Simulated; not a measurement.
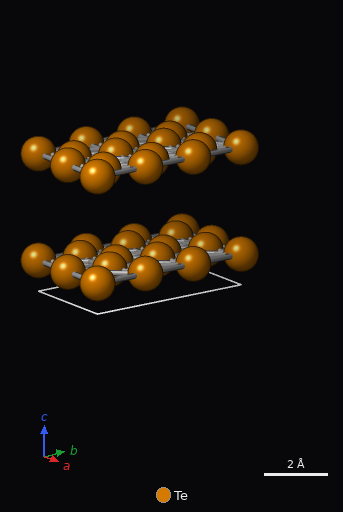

This is the input geometry for a relaxation of a crystal of Te (a generated structure, set up in P-3m1) (coarse preliminary run). Style: ball-and-stick. Shown: the 2 × 3 repeat of the cell, outlined in the plane, without the vacuum, slightly off an axis.

Theory: DFT PBE, scalar-relativistic, plane waves, PAW.

The input:
```yaml
crystal:
  lattice:
    - [2.51708653, 0.0, 0.0]
    - [-1.25854326, 2.17986088, 0.0]
    - [0.0, 0.0, 24.73193867]
  atoms:
    - { symbol: Te, position: [0.0, 0.0, 0.57046878] }
    - { symbol: Te, position: [0.0, 0.0, 0.42953122] }
    - { symbol: Te, position: [0.33333333, 0.66666667, 0.42952457] }
    - { symbol: Te, position: [0.66666667, 0.33333333, 0.57047543] }
basis:
  ecutwfc: 420
kpoints:
  mp_grid: { grid: [6, 6, 1] }
hamiltonian:
  xc: pbe
scf:
  occupations: { method: gaussian, width: 0.1 }
  lower_state_search: "off"
output:
  forces: true
  stress: true
  eigenvalues: true
relax:
  adjacent_minimum: "off"
  f_tol: 0.04
  max_steps: 70
  cell: { stress_tol: 0.4 }
```

Command:
```bash
dft run input.yaml --threads 1 --pin off --max-ram 2560MiB --backend cpu --events-out ev --progress --plain --runs-dir out
```

Q: What does the optimiser find from here?

A: The largest moves relative to the cell and the layer's centre, 2.97 Å, are those of Te3 and Te4. Te4 goes along the normal (+c). In the plane the drawn cell goes a 5.034 → 6.608 Å (+31.3 %), b 7.551 → 9.912 Å (+31.3 %). Among the contacts that change: Te1–Te4 1.453 → 3.827 Å, Te1–Te4 (another image) 2.906 → 5.056 Å, Te1–Te1 2.517 → 3.304 Å, Te1–Te2 3.486 → 2.788 Å. New bonds form, among them: Te1–Te2 (3.49 → 2.79 Å). Bonds break, among them: Te1–Te4 (1.45 → 3.83 Å), Te1–Te4 (2.91 → 5.06 Å), Te2–Te3 (1.45 → 3.83 Å), Te2–Te3 (2.91 → 5.06 Å). The space group stays P-3m1 (No. 164). The energy falls by 90560 meV per atom in 23 accepted moves (25 points after the start). The largest force component goes from 0.95 to 0.0097 eV/Å. At 2 points the geometry stayed and the basis and grid were re-selected for the new cell (energy shift of 129 meV per atom at most each time).

Step by step:

```json
{"step": "0", "E − E(0), meV/atom": "0.00", "largest force component, eV/Å": "0.9527", "note": ""}
{"step": "1", "E − E(0), meV/atom": "-19755.89", "largest force component, eV/Å": "0.7650", "note": ""}
{"step": "2", "E − E(0), meV/atom": "-34748.08", "largest force component, eV/Å": "1.2366", "note": ""}
{"step": "3", "E − E(0), meV/atom": "-48800.52", "largest force component, eV/Å": "38.3077", "note": ""}
{"step": "4", "E − E(0), meV/atom": "-62260.63", "largest force component, eV/Å": "50.2417", "note": ""}
{"step": "5", "E − E(0), meV/atom": "-76366.39", "largest force component, eV/Å": "43.0254", "note": ""}
{"step": "6", "E − E(0), meV/atom": "-84226.72", "largest force component, eV/Å": "24.0227", "note": ""}
{"step": "7", "E − E(0), meV/atom": "-87138.37", "largest force component, eV/Å": "10.8086", "note": ""}
{"step": "8", "E − E(0), meV/atom": "-88124.18", "largest force component, eV/Å": "7.8576", "note": ""}
{"step": "9", "E − E(0), meV/atom": "-88859.25", "largest force component, eV/Å": "5.1270", "note": ""}
{"step": "10", "E − E(0), meV/atom": "-89367.46", "largest force component, eV/Å": "3.1707", "note": ""}
{"step": "11", "E − E(0), meV/atom": "-89689.84", "largest force component, eV/Å": "1.7861", "note": ""}
{"step": "12", "E − E(0), meV/atom": "-89994.25", "largest force component, eV/Å": "1.6238", "note": ""}
{"step": "13", "E − E(0), meV/atom": "-90188.44", "largest force component, eV/Å": "0.8030", "note": ""}
{"step": "14", "E − E(0), meV/atom": "-90249.32", "largest force component, eV/Å": "0.7384", "note": ""}
{"step": "15", "E − E(0), meV/atom": "-90304.49", "largest force component, eV/Å": "0.3045", "note": ""}
{"step": "16", "E − E(0), meV/atom": "-90333.40", "largest force component, eV/Å": "0.2234", "note": ""}
{"step": "17", "E − E(0), meV/atom": "-90351.61", "largest force component, eV/Å": "0.1042", "note": ""}
{"step": "18", "E − E(0), meV/atom": "-90364.48", "largest force component, eV/Å": "0.0319", "note": ""}
{"step": "19", "E − E(0), meV/atom": "-90368.98", "largest force component, eV/Å": "0.0110", "note": ""}
{"step": "20", "E − E(0), meV/atom": "-90371.16", "largest force component, eV/Å": "0.0029", "note": ""}
{"step": "21", "E − E(0), meV/atom": "-90500.11", "largest force component, eV/Å": "0.0040", "note": "same geometry, new basis"}
{"step": "22", "E − E(0), meV/atom": "-90555.98", "largest force component, eV/Å": "0.3407", "note": ""}
{"step": "23", "E − E(0), meV/atom": "-90559.74", "largest force component, eV/Å": "0.0678", "note": ""}
{"step": "24", "E − E(0), meV/atom": "-90559.96", "largest force component, eV/Å": "0.0098", "note": ""}
{"step": "25", "E − E(0), meV/atom": "-90560.27", "largest force component, eV/Å": "0.0097", "note": "same geometry, new basis"}
```

The structure at the end:

```xyz
4
Lattice="3.3041 0.0000 0.0000 -1.6520 2.8614 0.0000 0.0000 0.0000 24.0123" Properties=species:S:1:pos:R:3 pbc="T T T"
Te    3.3041    0.0000   13.4001
Te    3.3041    0.0000   10.6121
Te    0.0000    1.9076    7.2946
Te    1.6520    0.9538   16.7177
```

The end point in the same view:

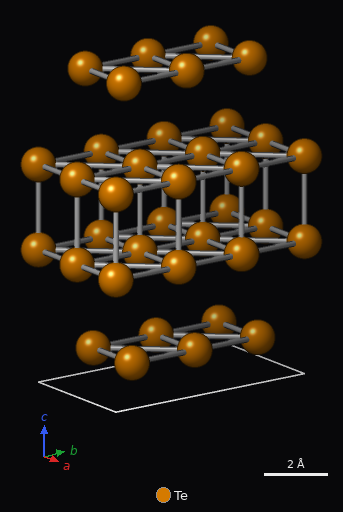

Limits of the set-up: the k-point mesh is coarse for a cell with partly filled bands; layers or molecules are held without a dispersion correction, so any spacing between them is unreliable.

Cost: the PBE cell relaxation behind this (4 atoms in its input) took 3.2 min (wall time) on one thread of Intel Xeon at 2.5 GHz (Skylake/Cascade Lake), with a peak memory of 0.48 GiB. The host was shared with other jobs. The program was a development build.
